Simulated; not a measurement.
## Electronic structure of Zn2SeS in real space

The calculation's input:

```
crystal:
  lattice:
    - [-2.8257357484, 2.8257357484, 5.5683899076]
    - [2.8257357484, -2.8257357484, 5.5683899076]
    - [2.8257357484, 2.8257357484, -5.5683899076]
  atoms:
    - { symbol: Zn, position: [0.375, 0.3824, 0.5074] }
    - { symbol: Zn, position: [0.6176, 0.125, 0.9926] }
    - { symbol: Zn, position: [0.875, 0.8676, 0.4926] }
    - { symbol: Zn, position: [0.1324, 0.625, 0.0074] }
    - { symbol: Se, position: [0.0, 0.0, 0.0] }
    - { symbol: Se, position: [0.75, 0.25, 0.5] }
    - { symbol: S, position: [0.5, 0.5, 0.0] }
    - { symbol: S, position: [0.25, 0.75, 0.5] }
basis:
  ecutwfc: 420
kpoints:
  mp_grid: { grid: [8, 8, 8] }
hamiltonian:
  xc: pbe
scf:
  occupations: { method: gaussian, width: 0.02 }
output:
  forces: true
  stress: true
  eigenvalues: true
  write_density: true
  write_potential: true
  elf: true
  volumetric_format: npy
relax:
  adjacent_minimum: "off"
  f_tol: 0.01
  max_steps: 80
  cell: { stress_tol: 0.05 }
```

Launched as:

```sh
dft run input.yaml --threads 1 --pin off --max-ram 2560MiB --backend cpu --events-out ev --progress --plain --runs-dir out
```

Below, planes, directions and counts refer to the conventional cell (a = 5.59 Å, b = 5.59 Å, c = 11.16 Å, α = 90.00°, β = 90.00°, γ = 90.00°).

The fields are those of the relaxed geometry.

Space group I-42d; started from the chalcopyrite_122 prototype, which need not be the ambient phase.

Theory: DFT PBE, scalar-relativistic, plane waves, PAW.

Core electrons are frozen (PAW), and the valence fields are smoothed inside the atomic spheres.

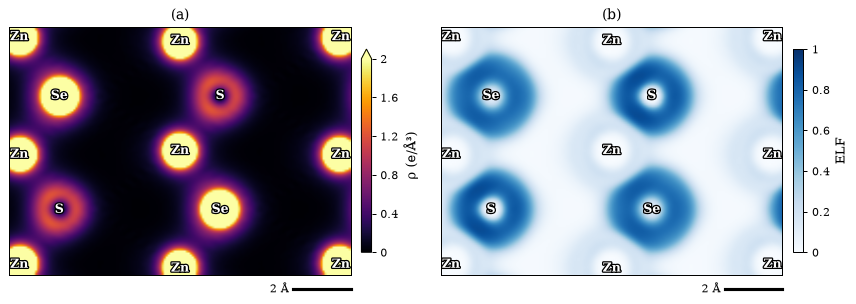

Figure 1. (a) valence electron density; (b) ELF on the (110) plane of the conventional cell.

> What do the fields say about this system?

Atoms in the plane: Zn, Se and S. Zn–S (2.37 Å): ρ at the midpoint is about 0.49 e/Å³; the ELF peaks at about 0.90 in the valence shell of S, 0.9 Å from its nucleus, and is about 0.55 at the midpoint. Zn–Se (2.47 Å): ρ is about 0.45 e/Å³ halfway; the ELF is about 0.60 at the midpoint. Between the atoms the lowest density in this plane is 0.009 e/Å³.

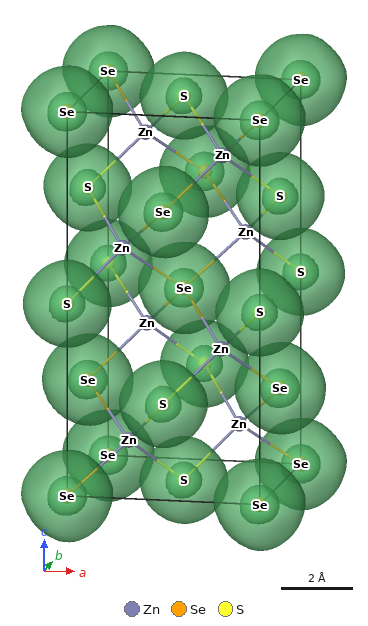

Figure 2. Isosurface of the ELF at 0.65 (green), seen slightly off an axis. Core shells and regions of very low density are left out. Sticks mark near contacts.

> Identify the bonds, lone pairs and shells in this picture.

The ELF exceeds this value in four regions wrapped around S (the valence shell of each) and four regions wrapped around Se (the valence shell of each), counted in one cell of 16 atoms. Regions shared between cells count once.

> Does the calculation give a band gap?

It is gapped, with a Kohn–Sham gap of 1.5 eV at the computed k-points (the band edges may lie off the mesh, which would make the gap smaller).

The PBE cell relaxation behind this (8 atoms in its input) took 4.2 min on one thread of Intel Xeon Platinum 8259CL (Skylake/Cascade Lake), with a peak memory of 0.79 GiB. The host was shared, so the time is rough. The program was a development build.
